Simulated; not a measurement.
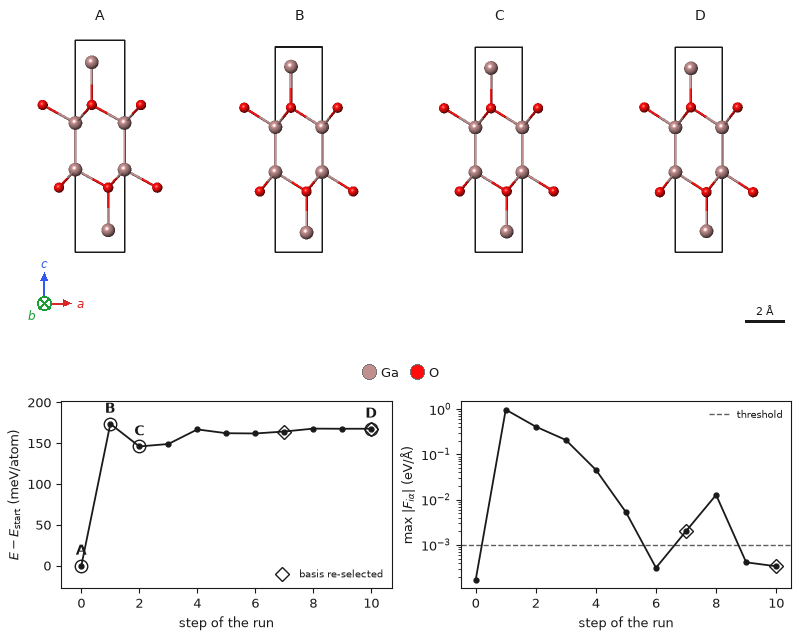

Frames of a relaxation of crystalline Ga$_{2}$O (a generated structure, set up in P-3m1), marked on the history of the run. The picture is a ball-and-stick view of the cell of the calculation, seen along the b axis.

Case: relaxed at 25 GPa.

Level of theory: DFT PBEsol, scalar-relativistic, plane waves, PAW. Set-up: plane-wave cutoff 420 eV; k-point mesh 12 × 12 × 4; occupations fermi dirac; smearing width 0.15 eV; target pressure 25 GPa; no spin polarisation; cell and atoms relaxed; force threshold 0.001 eV/Å; at most 60 steps.

What happens along the run?

Answer. After 8 accepted moves (10 points after the start) the energy has risen by 168 meV per atom. With the target pressure of 25 GPa, the enthalpy E + pV changes by −104 meV per atom. The largest force component goes from 0.00017 to 0.00034 eV/Å. The pressure goes from 7.99 to 25.00 GPa. The SCF was repeated twice at an unchanged geometry on a basis and grid sized afresh for the cell, which shifted the energy by 2.4 meV per atom at most. The largest moves relative to the cell, 0.13 Å, are those of O atoms. Largest moves by element: O 0.13 Å, Ga 0.01 Å. The drawn cell changes as follows: a = b 2.931 → 2.782 Å (−5.1 %), c 10.944 → 10.582 Å (−3.3 %); the volume changes by −12.8 %. Some distances before and after: Ga–O 2.202 → 2.015 Å, Ga–Ga 2.407 → 2.308 Å, Ga–O 1.932 → 1.912 Å. Among the angles between lasting bonds that change: O–Ga–O 98.7° → 93.4°, Ga–O–Ga 98.7° → 93.4°, Ga–Ga–O 118.8° → 122.8°. The space group stays P-3m1 (No. 164). Cost: 2.6 min on 2 threads of Intel(R) Xeon(R) Processor @ 2.50GHz (Skylake/Cascade Lake), with other jobs on the host, peak memory 0.52 GiB. Energy changes below include the shifts from bases selected anew. From step 0 to 1: O atoms move most (0.09 Å), volume −12.5 %, energy +174 meV per atom. From step 1 to 2: Ga atoms move most (0.05 Å), volume +0.9 %, energy −27.7 meV per atom. From step 2 to 10: O atoms move most (0.04 Å), volume −1.3 %, energy +21.7 meV per atom.

| step | E − E(0), meV/atom | largest force component, eV/Å | pressure, GPa | volume, Å³/atom | note |
| --- | --- | --- | --- | --- | --- |
| 0 | 0.00 | 0.0002 | 7.99 | 13.565 |  |
| 1 | 173.87 | 0.9791 | 26.23 | 11.863 |  |
| 2 | 146.15 | 0.4115 | 24.66 | 11.975 |  |
| 3 | 149.14 | 0.2088 | 24.24 | 11.937 |  |
| 4 | 167.00 | 0.0456 | 25.54 | 11.813 |  |
| 5 | 162.34 | 0.0053 | 25.02 | 11.842 |  |
| 6 | 162.04 | 0.0003 | 25.00 | 11.844 |  |
| 7 | 164.43 | 0.0020 | 24.68 | 11.844 | same geometry, new basis |
| 8 | 167.98 | 0.0127 | 25.01 | 11.821 |  |
| 9 | 167.81 | 0.0004 | 25.00 | 11.822 |  |
| 10 | 167.86 | 0.0003 | 25.00 | 11.822 | same geometry, new basis |

Limits of the set-up: without a dispersion correction the spacing of layers or molecules that only dispersion holds together is unreliable.
